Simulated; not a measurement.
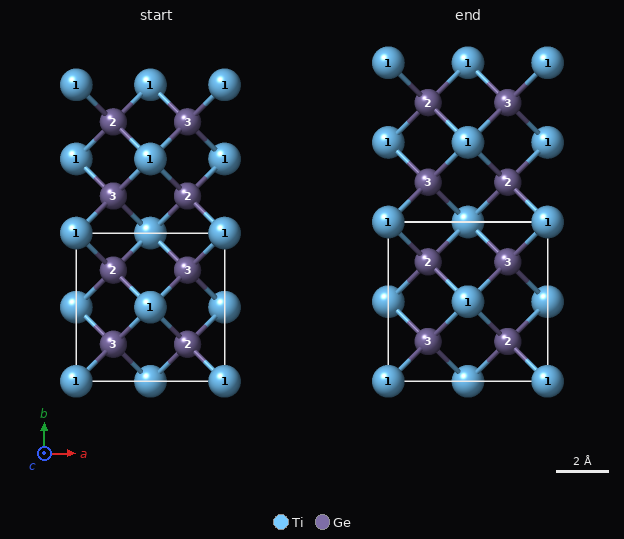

The structure of solid TiGe2 (built on the fluorite_225 type) (coarse preliminary run) before (left) and after (right) a relaxation, at one scale.

Style: ball-and-stick. Shown: the conventional cell (4 times the calculation's cell), repeated 1 × 2 × 1 with one cell outlined, along the c axis. Lengths and directions refer to the drawn axes.

Case: fluorite type (Fm-3m, No. 225).

Level of theory: DFT PBE, scalar-relativistic, plane waves, PAW.

Input
```yaml
crystal:
  lattice:
    - [0.0, 2.8731757904, 2.8731757904]
    - [2.8731757904, 0.0, 2.8731757904]
    - [2.8731757904, 2.8731757904, 0.0]
  atoms:
    - { symbol: Ti, position: [0.0, 0.0, 0.0] }
    - { symbol: Ge, position: [0.25, 0.25, 0.25] }
    - { symbol: Ge, position: [0.75, 0.75, 0.75] }
basis:
  ecutwfc: 420
kpoints:
  mp_grid: { grid: [6, 6, 6] }
hamiltonian:
  xc: pbe
scf:
  occupations: { method: gaussian, width: 0.1 }
  lower_state_search: "off"
output:
  forces: true
  stress: true
  eigenvalues: true
relax:
  adjacent_minimum: "off"
  f_tol: 0.04
  max_steps: 70
  cell: { stress_tol: 0.4 }
```

Command:
```bash
dft run input.yaml --threads 1 --pin off --max-ram 2560MiB --backend cpu --events-out ev --progress --plain --runs-dir out
```

Question: Describe what moved and what it gained.

Answer: The atoms keep their places relative to the cell (all moves are under 0.005 Å). The drawn cell changes as follows: a = b = c 5.746 → 6.174 Å (+7.4 %); the volume changes by +24.0 %. Near-neighbour distances that change, for instance: Ti1–Ge2 2.488 → 2.673 Å. The space group stays Fm-3m (No. 225). After 3 accepted moves (4 points after the start) the energy has fallen by 271 meV per atom. All forces vanish by symmetry, so only the cell relaxes. The pressure goes from 27.25 to 0.35 GPa. At 1 point the geometry stayed and the basis and grid were re-selected for the new cell (energy shift of 3.3 meV per atom at most each time). Cost: 11 s on 1 thread of Intel(R) Xeon(R) Platinum 8259CL CPU @ 2.50GHz (Skylake/Cascade Lake), on a shared host, peak memory 0.4 GiB.
